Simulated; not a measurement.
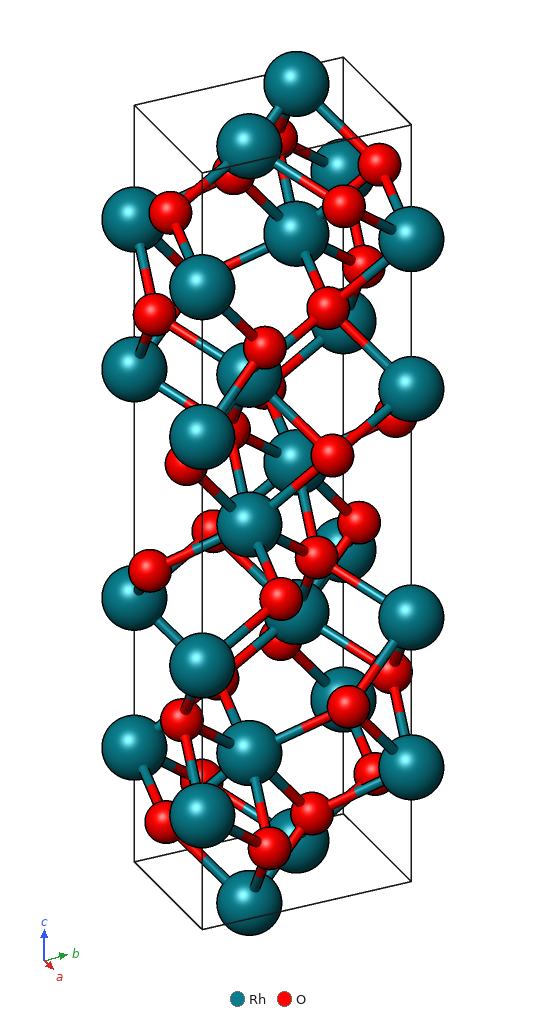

This ball-and-stick model is shown slightly off an axis. Thin lines show the conventional unit cell, with boundary atoms drawn in all their periodic places.

Rh$_{2}$O$_{3}$, corundum, space group R-3c (No. 167), a = 5.139 Å, b = 5.139 Å, c = 13.878 Å, α = 90.00°, β = 90.00°, γ = 120.00°. Provenance: a structure type filled with these elements by a generator (whether the compound takes this form wasn't checked). Earlier steps of the study may have refined or changed the cell and positions. It was run through an electronic-structure code as a DFT input.

This one geometry was computed with an electronic-structure code (DFT, plane waves, PAW) at five levels of theory: r2SCAN, PBE with spin-orbit coupling, PBE, HSE06 and PBE0. It was relaxed beforehand with r2SCAN.

### Which level gives the highest pressure at this volume, and what does that say about its equilibrium volume?

Highest: PBE with spin-orbit coupling (6.3 GPa) and PBE (6.1 GPa), which points to the largest equilibrium volume. Lowest, with the smallest volume: HSE06 (-4.8 GPa) and PBE0 (-4.6 GPa). Levels within 0.5 GPa of each other can't be told apart.

### How does the band gap change with the level of theory?

PBE: a gap of 0.61 eV, indirect; PBE with spin-orbit coupling: a gap of 0.62 eV, indirect; r2SCAN: a gap of 0.98 eV, indirect; HSE06: a gap of 2.53 eV, indirect; PBE0: a gap of 3.31 eV, indirect.

### Collect the results in a table.

| level | cutoff (eV) | k-mesh of the run's cell | gap (eV) | pressure (GPa) |
| --- | --- | --- | --- | --- |
| r2SCAN | 500 | 6×6×6 | 0.98 | 0.0 |
| PBE with spin-orbit coupling | 420 | 6×6×6 | 0.62 | 6.3 |
| PBE | 420 | 6×6×6 | 0.61 | 6.1 |
| HSE06 | 420 | 4×4×4 | 2.53 | -4.8 |
| PBE0 | 420 | 4×4×4 | 3.31 | -4.6 |

Gaps are taken on the k-mesh, the band path or extra points of each run.

Run times: 5 timed runs behind this (inputs of 10 atoms) took 5.8 to 95 s of wall time each (median 9.9 s), on 2 threads of AMD EPYC 7R13 (Zen 3), plus one NVIDIA H100 GPU for 3 of the runs. Of these: PBE band structure, 8.7 s on 2 threads; r2SCAN single point, 9.9 s on 2 threads; HSE06 single point, 43 s on one NVIDIA H100 GPU, with 2 threads; PBE0 single point, 95 s on one NVIDIA H100 GPU, with 2 threads. This isn't a like-for-like benchmark. The hosts were shared, and the program was a development build.
